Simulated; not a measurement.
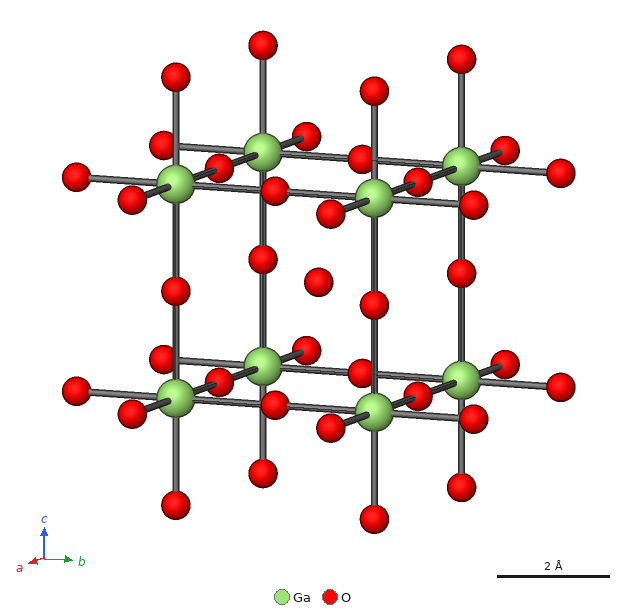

Crystal structure, ball-and-stick style, seen slightly off an axis. One conventional unit cell is framed, with atoms on its boundary repeated. Atoms of adjacent cells appear where they bond to atoms in the box. Cell: a = 3.90 Å, b = 3.90 Å, c = 3.90 Å, α = 90.00°, β = 90.00°, γ = 90.00°.

Starting structure: a random cell made by a generator, so it need not be a real form of the compound. Earlier steps of the study, as a rule a relaxation of our own, may have changed the cell and positions, so they can lie some per cent off the listed ones. A calculation with the program used it as input.

**Explain the picture.**

The compound is GaO₄. The structure has Pm-3m (No. 221) symmetry and a primitive cubic lattice. In the cell are 1 Ga, 4 O, which makes 1 formula unit. The coordination shell of Ga holds six O in an octahedral arrangement at about 2.0 Å. O takes two kinds of site: 1b with no bonds drawn; 3d with two Ga in a linear arrangement at about 2.0 Å. The bonds build a three-dimensional framework; some O atoms get no bond from the drawing's distance rule.

Results below were computed with DFT PBE, scalar-relativistic, plane waves, PAW; the settings were cutoff 420 eV, k-grid 10×10×10, Gaussian smearing of 0.1 eV, collinear spins.

**Which atoms carry magnetic moments in this run, and how do they order?**

The state reached is ferromagnetic. Sizes: O 0.9 to 1.9 μB; net moment 5.0 μB in the run's cell of 5 atoms.

**Metal or not?**

No gap: in this calculation bands cross the Fermi level.

**What charge does Bader's analysis assign to each element?**

Ga +2.00 e; O -0.66 to -0.03 e.

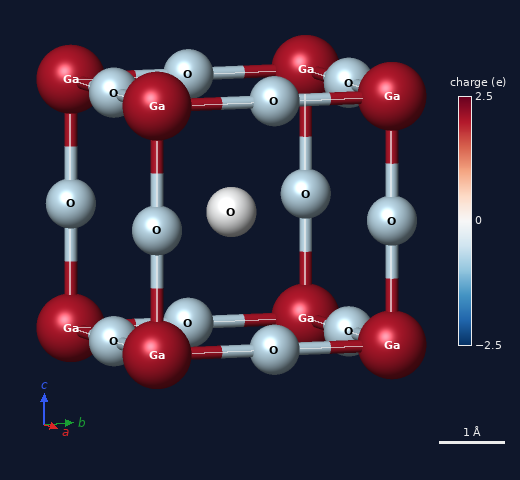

The atoms coloured by those charges. The run's cell of 5 atoms is drawn.

**Has the structure come to rest?**

Yes. All forces vanish to within 0.01 eV/Å. The pressure is 0.0 GPa, close to zero.

The run behind this (5 atoms in its input, 2 SCF iterations) took 48 s (wall time) on one thread of Arm Neoverse V2, with a peak memory of 0.41 GiB. The command was `dft run input.yaml --threads 1 --pin off --max-ram 2560MiB --backend cpu --events-out ev --progress --plain --runs-dir out`. The host was shared with other jobs. The program was a development build.
